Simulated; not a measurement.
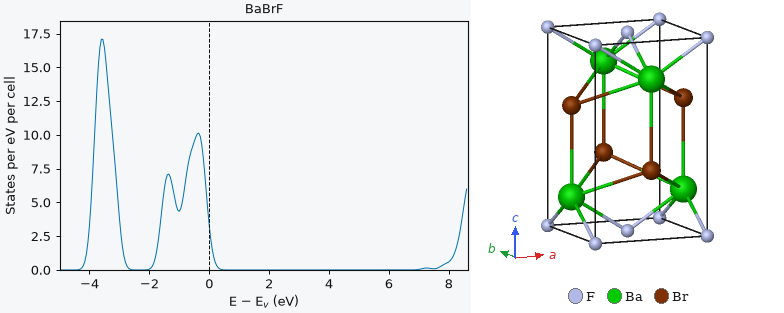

Density of states, beside the structure. Energies are counted from the top of the valence band. The curve is built from the levels of the k mesh with Gaussians 0.4 eV wide, which also blur the band edges.

System: BaBrF, space group P4/nmm (No. 129), 6 atoms in the cell, PbFCl type type.

```
F Ba Br
1.0
     4.52297    0.00000    0.00000
     0.00000    4.52297    0.00000
     0.00000    0.00000    7.47910
F Ba Br
2 2 2
Cartesian
  2.2615 2.2615 0.0000
  0.0000 0.0000 0.0000
  2.2615 0.0000 6.0559
  0.0000 2.2615 1.4232
  2.2615 0.0000 2.6124
  0.0000 2.2615 4.8667
```

Computed with an electronic-structure code: DFT, dielectric-dependent PBE0 (fraction 1/eps_inf of PBE), plane waves, PAW, no spin polarisation, 4×4×2 k mesh, 420 eV cutoff.

Is there a gap at the Fermi level, and how wide?

Answer. There is a gap; over the k points computed it is 7.26 eV (direct among those points).

Where is the tallest peak of the filled states in the window?

Answer. Within the window shown, the tallest peak of the filled states lies 3.6 eV under the valence-band top, at about 17 states per eV and cell.

How wide is the upper valence band?

Answer. The upper group of valence states starts about 1.6 eV under the valence-band top, with a gap beneath it; it holds about 12 electrons a cell.

The k mesh is coarse, so the curve is spiky and fine features aren't converged.

Time and hardware: the run behind this (6 atoms in its input) needed 68 s on 4 threads of Arm Neoverse V1. Command: `dft run input.yaml --threads 4 --pin off --max-ram 7372MiB --backend cpu --events-out ev --progress --plain --runs-dir out`. The host was shared, and the program was a development build.
